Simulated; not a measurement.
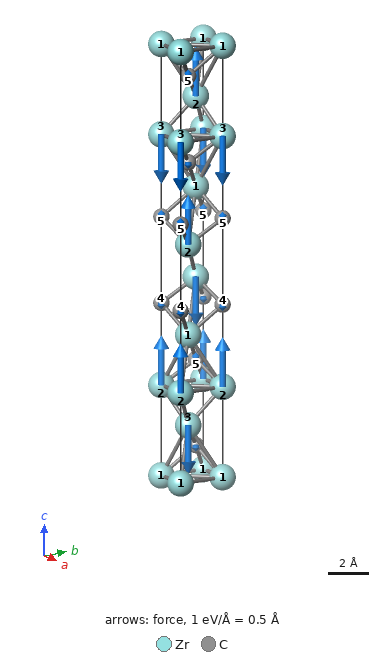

Starting geometry of crystalline Zr₃C₂ (built on the tetradymite_166 type) (coarse preliminary run) with the computed forces as blue arrows. Style: ball-and-stick. Shown: the conventional cell (3 times the calculation's cell), slightly off an axis. Lengths and directions refer to the drawn axes.

Case: anti-tetradymite type (R-3m, No. 166).

Computed with DFT r2SCAN, scalar-relativistic, plane waves, PAW. Settings: plane-wave cutoff 500 eV; k-point mesh 6 × 6 × 6; occupations gaussian; smearing width 0.1 eV; no spin polarisation; cell and atoms relaxed; force threshold 0.04 eV/Å; at most 70 steps.

> Is this structure relaxed? If not, where do the atoms go?

It isn't relaxed: the largest force vector, on Zr atoms, is 5.11 eV/Å. The atoms end up moving mostly along the starting forces (cosine between the two patterns 0.94). The energy falls by 2.544 eV per cell of the calculation in 5 accepted moves (6 points after the start). Largest force component: 5.1 eV/Å at the start, 0.0015 eV/Å at the end. The pressure goes from 24.60 to 0.03 GPa. The SCF was repeated once at an unchanged geometry on a basis and grid sized afresh for the cell, which shifted the energy by 10.1 meV per cell of the calculation at most. The largest moves relative to the cell, 0.41 Å, are those of Zr2 and Zr3. Zr3 goes along −c. By element the largest moves are Zr 0.41 Å, C 0.21 Å. The volume changes by +21.4 %, with a = b 3.184 → 3.344 Å (+5.0 %), c 22.138 → 24.363 Å (+10.0 %). Some distances before and after: Zr2–Zr3 2.641 → 3.497 Å, Zr1–Zr1 3.184 → 3.344 Å, Zr1–Zr2 3.301 → 3.240 Å, Zr2–C5 2.232 → 2.268 Å. Near contacts open: Zr2–Zr3 (2.64 → 3.50 Å). Bond angles that change, for instance: Zr3–C4–Zr3 91.0° → 95.0°, Zr1–C4–Zr3 91.9° → 88.1°, Zr1–C4–Zr1 85.0° → 88.7°. The space group stays R-3m (No. 166).

Run time: the r2SCAN cell relaxation behind this (5 atoms in its input) took 61 s (wall time) on one thread of Arm Neoverse V2, with a peak memory of 0.56 GiB. Launch command: `dft run input.yaml --threads 1 --pin off --max-ram 2560MiB --backend cpu --events-out ev --progress --plain --runs-dir out`. The host was shared with other jobs. The program was a development build.
